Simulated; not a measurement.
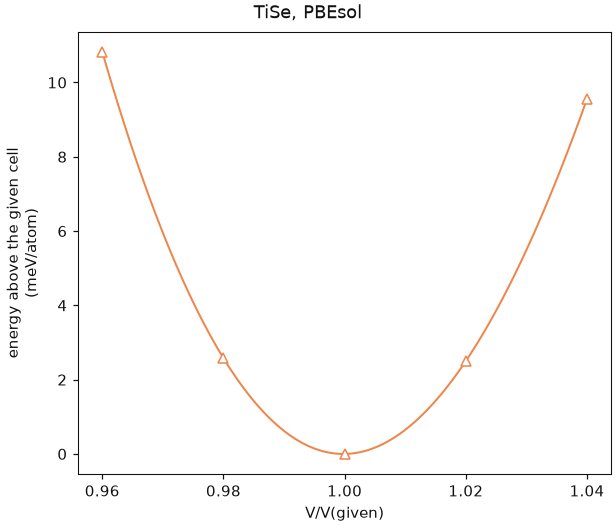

Plotted: energy above the given cell against V/V(given) for TiSe, space group P6_3/mmc (No. 194) (cell built by us, not taken from a database).

Cell as given: a = 3.357 Å, b = 3.357 Å, c = 6.756 Å, α = 90.00°, β = 90.00°, γ = 120.00°; 4 atoms.

Calculation: plane-wave density functional theory, PAW datasets, Gaussian smearing 0.05 eV: equation of state, the given cell scaled in volume with shape and atoms relaxed at each volume (as far as symmetry leaves them free); third-order Birch-Murnaghan fit. Level: PBEsol, collinear spin. The state reached is without moments.

| setting | value |
| --- | --- |
| PAW set | soft_2 |
| wave cutoff | 420 eV |
| k mesh | 10×10×6 |

V(given) is 16.48 Å³/atom.

Question: Give the fitted equation-of-state parameters.

Answer: A third-order Birch–Murnaghan fit gives V0 = 16.48 Å³/atom, B0 = 123 GPa and B′ = 4.5.

Question: Is there a gap?

Answer: No, the levels on the k mesh show a metal at every point.

Limits of the calculation: not tested for a lower state; in some of the runs the starting moments died away.

Timing: 5 of the runs behind this (inputs of 4 atoms) took 28 to 41 s of wall time each (median 38 s), on 4 threads (processor not recorded). The program was a development build.
